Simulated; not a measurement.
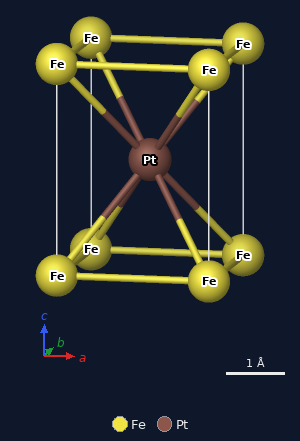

Normal modes of solid FePt (a generated structure), space group P4/mmm (No. 123), at the zone centre. The picture is a ball-and-stick view of the cell of the calculation, seen slightly off an axis.

Computed with DFT PBE, scalar-relativistic, plane waves, PAW. (plane-wave cutoff 420 eV; k-point mesh 20 × 20 × 14; occupations gaussian; smearing width 0.2 eV; collinear spin)

The frequencies depend somewhat on the k-mesh and the smearing.

> Which optical modes does it have, at what frequencies, and is it stable there?

The calculation's cell holds 2 atoms, so there are 3 optical modes, in 2 levels. The optical modes span E_u + A₂u. No level is unstable.

```
level  symmetry  frequency (cm⁻¹)         activity
    1       E_u               157  infrared-active
    2       A₂u               226  infrared-active
```

In this calculation the crystal has no gap, so free carriers would screen its infrared response.

The displacement patterns (one member of each degenerate set):

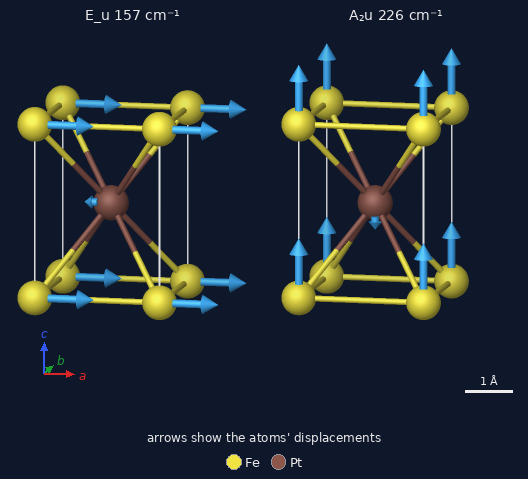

Run time: the PBE phonon run behind this took 10 min of wall time on one thread of Intel Xeon Platinum 8488C (Sapphire Rapids), with a peak memory of 2 GiB. The command was `dft run input.yaml --threads 1 --pin off --max-ram 2560MiB --backend cpu --events-out ev --progress --plain --runs-dir out`. The host was shared with other jobs. The program was a development build.
